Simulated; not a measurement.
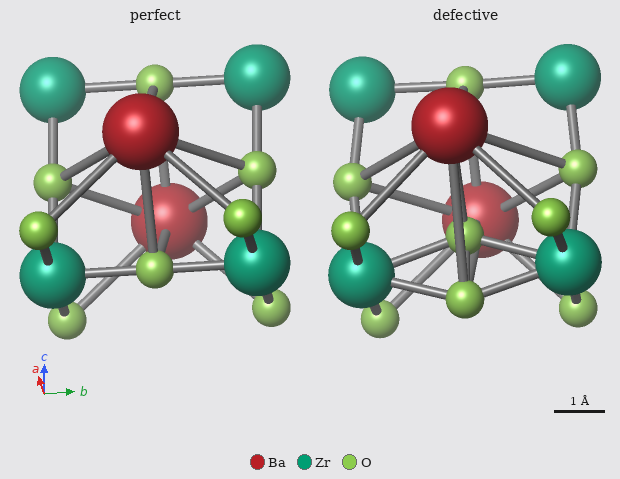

Left: perfect BaZrO₃. Right: the same region with one point defect, after relaxing the atoms in a supercell of 40 sites. A ball-and-stick model of the atoms within 3.8 Å of one point, seen from a free direction.

Level of theory: DFT, PBEsol, PAW, plane waves. Set-up: plane-wave cutoff 420 eV; k-point mesh 1 × 1 × 1; mesh shifted by (0.25, 0.25, 0.25); no spin polarisation. Fermi-Dirac smearing of 0.01 eV. The axes drawn are those of the host's conventional cell.

> Which defect is it?

An extra oxygen atom is put between the host's atoms (an interstitial).

The charge state of the cell is 0.

> What does the relaxation do around it?

The O atom starts at a place that has, in the undisturbed host, about 4 O at 2.09 to 2.10 Å, 2 Ba at 2.09 Å around it and ends with 1 O at 1.45 Å. Of the host's atoms, an oxygen atom moves furthest from its site, by 0.70 Å. The O atom itself moves about 1.32 Å from where it was put, the exact value depending on how a shift of the host is counted.

Limits of the set-up: the periodic images lie only 8.4 Å apart, so the values are limited by the cell's size.

Timing: the PBEsol relaxation behind this (41 atoms in its input) needed 59 s on 8 threads of Intel Xeon Platinum 8259CL. Launch command: `dft run in.yaml --threads 8 --pin off --max-ram 13300MiB --runs-dir r --events-out ev --progress --plain`. The machine was shared, and the program was a development build.
